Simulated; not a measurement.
```cif
data_structure
_symmetry_space_group_name_H-M 'P 1'
_symmetry_Int_Tables_number 1
_cell_length_a 4.6507
_cell_length_b 4.6507
_cell_length_c 6.4127
_cell_angle_alpha 90.000
_cell_angle_beta 90.000
_cell_angle_gamma 90.000
_cell_volume 138.70
loop_
_atom_site_label
_atom_site_type_symbol
_atom_site_fract_x
_atom_site_fract_y
_atom_site_fract_z
_atom_site_occupancy
Ag1 Ag 0.50000 0.50000 0.50000 1
Ag2 Ag 0.00000 0.00000 0.00000 1
I1 I 0.50000 0.00000 0.25000 1
I2 I 0.00000 0.50000 0.75000 1
```

Space group I-4m2; started from the zincblende prototype, which need not be the ambient phase; changed on purpose from its base cell (uniaxial x strain -2.5%).

All numbers below come from DFT, HSE06, plane waves, PAW.

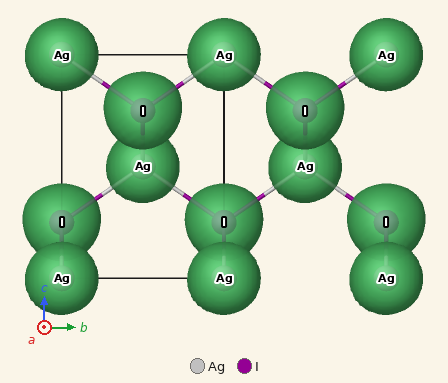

AgI. Isosurface of the valence charge density (pseudo) at 0.5 e/Å³ (green), seen along the a axis. Sticks mark near contacts.

The density is the valence pseudo-density of a PAW calculation; it isn't the true density close to the nuclei.

### What does this surface tell about the bonding?

At this value the density breaks into separate islands; it holds about 80 % of the electrons treated as valence (semicore included). It bridges none of the near contacts. It is pinched off along the shortest Ag–I (2.82 Å) contacts. On the grid the lowest density along these lines, outside the cores, is 0.31 e/Å³ (Ag–I, 2.82 Å).

### Does the calculation make it a metal, or give it a gap?

It is gapped, with a Kohn–Sham gap of 2.5 eV on the k-point mesh (the band edges may lie off the mesh, which would make the gap smaller).

Cost: the HSE06 single point behind this (2 atoms in its input) took 20 s (wall time) on 2 threads (processor not recorded). Launch command: `dft run input.yaml --threads 2 --pin off --max-ram 2211MiB --backend cpu --events-out ev --progress --plain --runs-dir out`. The program was a development build.
